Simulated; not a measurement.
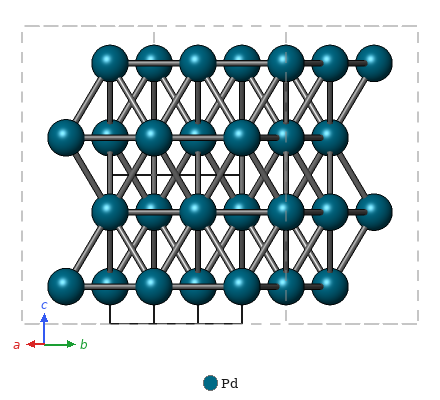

The structure, seen along [210]; the drawing may span several cells.

Given this structure, the geometry relaxed at fixed volume with DFT r2SCAN, scalar-relativistic, plane waves, PAW; the starting structure was generated, so it need not be a known form of this composition, written in its standard cell:

```yaml
crystal:
  lattice:
    - [2.73225, 0.00000, 0.00000]
    - [-1.36612, 2.36619, 0.00000]
    - [0.00000, 0.00000, 4.61962]
  atoms:
    - { symbol: Pd, position: [0.33333, 0.66667, 0.75000] }
    - { symbol: Pd, position: [0.66667, 0.33333, 0.25000] }
```

Question: What does the kinematic electron diffraction pattern along [210] look like at 100 kV (B = 0.8 Å²)?

Answer: The spots form a rectangular net whose two shortest vectors correspond to d = 2.31 Å and 1.37 Å, 90.0° apart. They are 0 0 2 and 1 -2 0. The pattern has symmetry 2mm. A glide plane extinguishes reflections such as 1 -2 -1, 1 -2 1, 1 -2 -3; a screw axis and a glide plane both extinguish reflections such as 0 0 1, 0 0 3, 0 0 5.

Strongest reflections with d > 0.80 Å, one of each family (|F|² from tabulated Gaussian fits of the electron scattering factors, times a small damping for the curvature of the Ewald sphere):

```tsv
hkl	d (Å)	I (strongest = 100)
0 0 2	2.310	100
1 -2 0	1.366	35
1 -2 2	1.176	23
0 0 4	1.155	21
1 -2 4	0.882	8
```

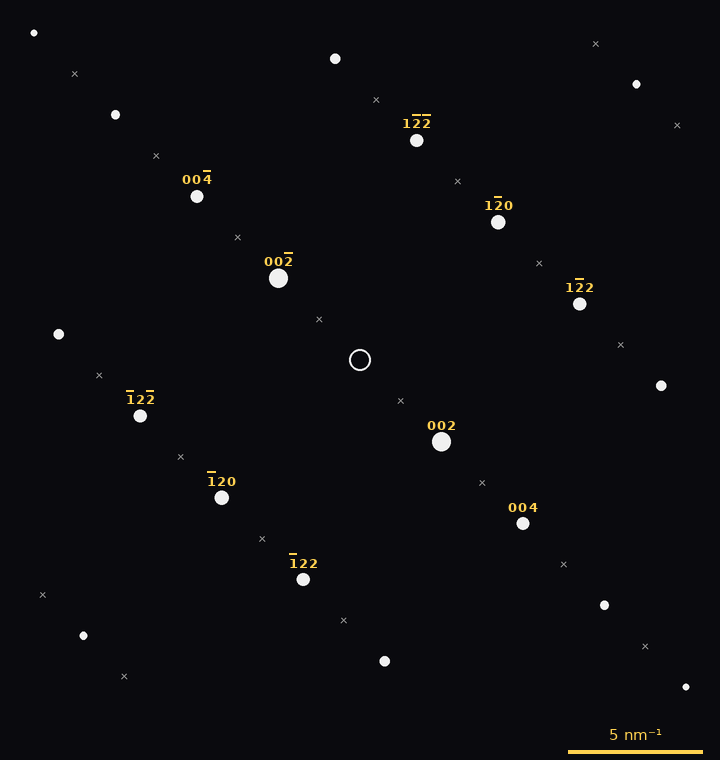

Calculated pattern, seen from the source side with [210] pointing towards the source; crosses mark the places of extinct reflections.

Run time: the r2SCAN fixed-volume relaxation behind this (2 atoms in its input) took 25 s on 2 threads (processor not recorded). The program was a development build.
